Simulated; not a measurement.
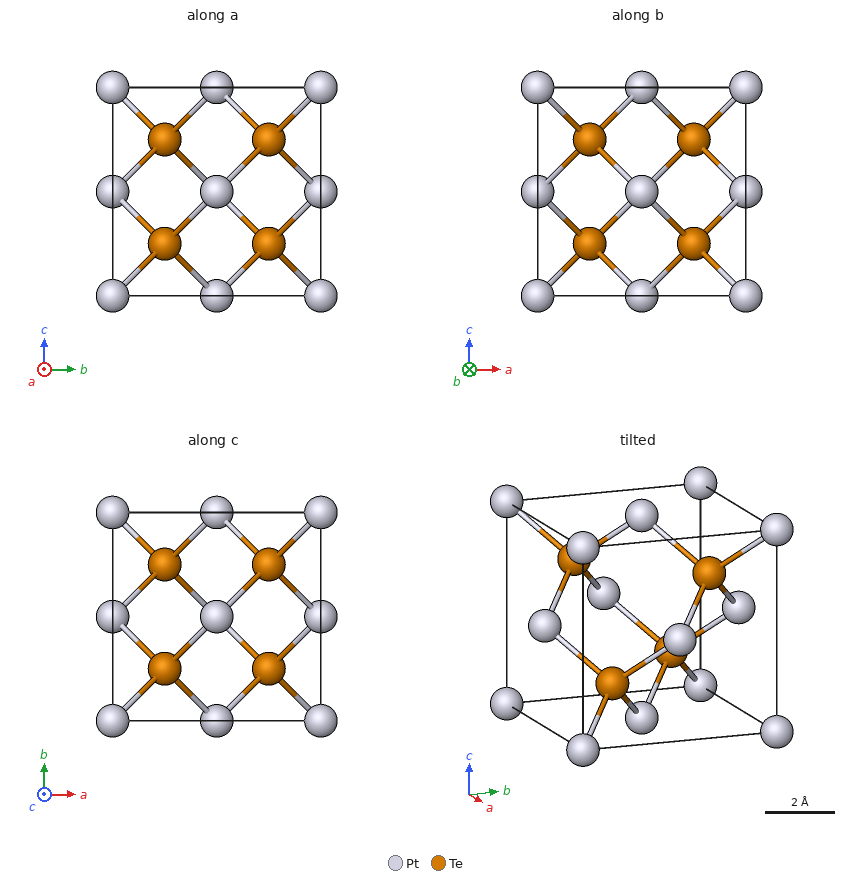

This ball-and-stick model is shown along the a axis, along the b axis, along the c axis and slightly off an axis. Lines trace the edges of the conventional unit cell.

Lattice parameters: a = 6.0540 Å, b = 6.0540 Å, c = 6.0540 Å, α = 90.000°, β = 90.000°, γ = 90.000°.

### Convert the drawing into a CIF in P1 with every atom of the cell.

```cif
data_structure
_symmetry_space_group_name_H-M 'P 1'
_symmetry_Int_Tables_number 1
_cell_length_a 6.0540
_cell_length_b 6.0540
_cell_length_c 6.0540
_cell_angle_alpha 90.000
_cell_angle_beta 90.000
_cell_angle_gamma 90.000
_cell_volume 221.88
loop_
_atom_site_label
_atom_site_type_symbol
_atom_site_fract_x
_atom_site_fract_y
_atom_site_fract_z
_atom_site_occupancy
Pt1 Pt 0.0000 0.0000 0.0000 1
Te1 Te 0.2500 0.2500 0.7500 1
Pt2 Pt 0.0000 0.5000 0.5000 1
Te2 Te 0.2500 0.7500 0.2500 1
Pt3 Pt 0.5000 0.0000 0.5000 1
Te3 Te 0.7500 0.2500 0.2500 1
Pt4 Pt 0.5000 0.5000 0.0000 1
Te4 Te 0.7500 0.7500 0.7500 1
```

Origin of the cell: a structure type filled with these elements by a generator (whether the compound takes this form wasn't checked). The cell was then strained or its atoms displaced on purpose. It was the input of a calculation with the program.

The r2SCAN single point behind this (2 atoms in its input) took 27 s (wall time) on 2 threads of Arm Neoverse V1, with a peak memory of 0.57 GiB. The command was `dft run input.yaml --threads 2 --pin off --max-ram 2662MiB --backend cpu --events-out ev --progress --plain --runs-dir out`. The host was shared, so the time is rough. The program was a development build.
